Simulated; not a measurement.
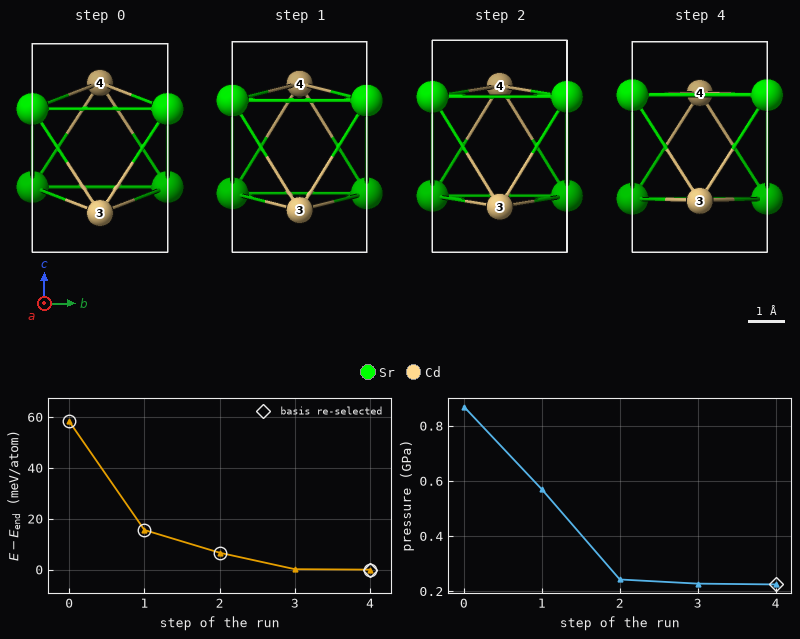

Frames of a relaxation of a crystal of SrCd (built on the AuCd (B19)_51 type) (coarse preliminary run), marked on the history of the run. The picture is a ball-and-stick view of the cell of the calculation, seen along the a axis.

Case: AuCd (B19) type (Pmma, No. 51).

Method: DFT PBE, scalar-relativistic, plane waves, PAW. Set-up: plane-wave cutoff 420 eV; k-point mesh 4 × 4 × 4; occupations gaussian; smearing width 0.1 eV; no spin polarisation; cell and atoms relaxed; force threshold 0.04 eV/Å; at most 70 steps.

What happens along the run?

The largest moves relative to the cell, 0.35 Å, are those of Sr atoms. By element the largest moves are Sr 0.35 Å, Cd 0.33 Å. The drawn cell changes as follows: a 5.753 → 5.938 Å (+3.2 %), b 3.807 → 3.793 Å (−0.4 %), c 5.874 → 5.932 Å (+1.0 %); the volume changes by +3.9 %. Among the contacts that change: Sr–Sr 3.619 → 4.163 Å, Cd–Sr 3.495 → 3.531 Å, Sr–Sr 3.807 → 3.793 Å, Cd–Sr 3.505 → 3.510 Å. The space group stays Pmma (No. 51). After 3 accepted moves (4 points after the start) the energy has fallen by 58.3 meV per atom. The largest force component goes from 0.65 to 0.017 eV/Å. The pressure goes from 0.87 to 0.22 GPa. The SCF was repeated once at an unchanged geometry on a basis and grid sized afresh for the cell, which shifted the energy by 0.2 meV per atom at most. Energy changes below include the shifts from bases selected anew. From step 0 to 1: Sr atoms move most (0.20 Å), volume +1.8 %, energy −42.7 meV per atom. From step 1 to 2: Cd atoms move most (0.09 Å), volume +1.7 %, energy −8.9 meV per atom. From step 2 to 4: Cd atoms move most (0.17 Å), volume +0.3 %, energy −6.6 meV per atom.

Limits of the set-up: the k-point mesh may be coarse for a cell with partly filled bands.

Timing: the PBE cell relaxation behind this (4 atoms in its input) took 37 s of wall time on one thread of Arm Neoverse V1, with a peak memory of 0.41 GiB. The command was `dft run input.yaml --threads 1 --pin off --max-ram 2560MiB --backend cpu --events-out ev --progress --plain --runs-dir out`. The host was shared, so the time is rough. The program was a development build.
